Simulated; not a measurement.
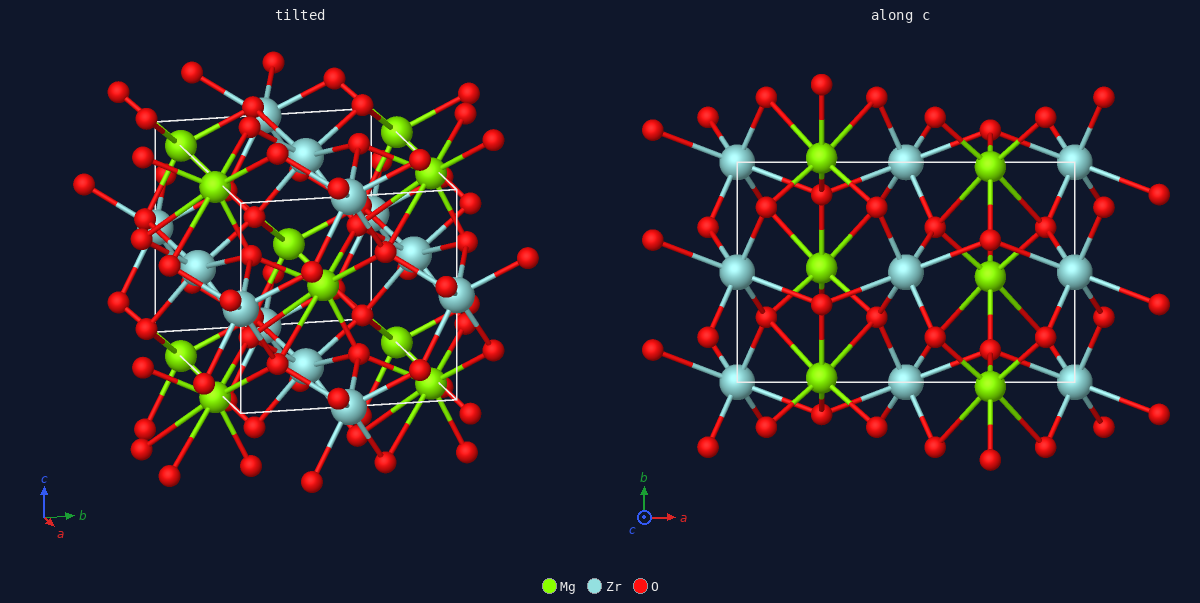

Crystal structure, ball-and-stick style, seen slightly off an axis and along the c axis. The lines enclose the conventional unit cell; boundary atoms appear with their images. Some atoms of the next cells are drawn as well. Cell: a = 8.28 Å, b = 5.39 Å, c = 5.25 Å, α = 90.00°, β = 90.00°, γ = 90.00°.

The model was built from a structure type filled with these elements by a generator (whether the compound takes this form wasn't checked). Earlier steps of the study may have refined or changed the cell and positions. It was run through an electronic-structure code as a DFT input.

Question: In words:

Answer: The structure is one of MgZrO₃. The structure has Ama2 (No. 40) symmetry and a base-centred orthorhombic lattice. It has 20 atoms to the cell (4 Mg, 4 Zr, 12 O). The neighbours of Mg are six O at about 2.0 to 2.5 Å. Each Zr has six O in a distorted trigonal prismatic arrangement at about 2.0 to 2.3 Å. The coordination shell of O holds two Mg and two Zr (about 2.0 to 2.5 Å to Mg, 2.0 to 2.3 Å to Zr). Some metal-metal contacts may not be counted. The bonds build a three-dimensional framework.

The calculation: DFT PBE, scalar-relativistic, plane waves, PAW, with wavefunction cutoff 420 eV, k-points about 0.28 Å⁻¹ apart, Gaussian smearing of 0.02 eV, no spin polarisation.

Question: Does it come out as a metal, or with a gap?

Answer: An insulator at this level, with a gap of 3.60 eV, indirect.

Question: What does a Bader analysis give?

Answer: Mg +1.73 e; Zr +2.53 e; O -1.50 to -1.37 e.

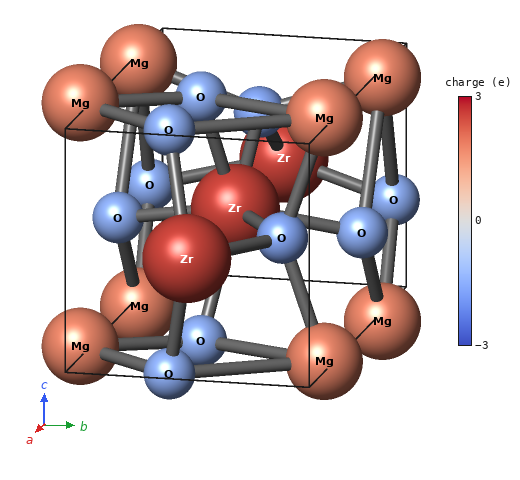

The atoms coloured by those charges. The run's cell of 10 atoms is drawn, so axes and origin can differ from the first picture.

Question: Has the structure come to rest?

Answer: Yes. The largest force is 0.01 eV/Å. The pressure is 0.0 GPa, close to zero.

Run time: the PBE single point behind this (10 atoms in its input) took 2.1 min (wall time) on one thread of AMD EPYC 9R45 (Zen 5), with a peak memory of 0.87 GiB. Command: `dft run input.yaml --threads 1 --pin off --max-ram 2560MiB --backend cpu --events-out ev --progress --plain --runs-dir out`. The host was shared, and the program was a development build.
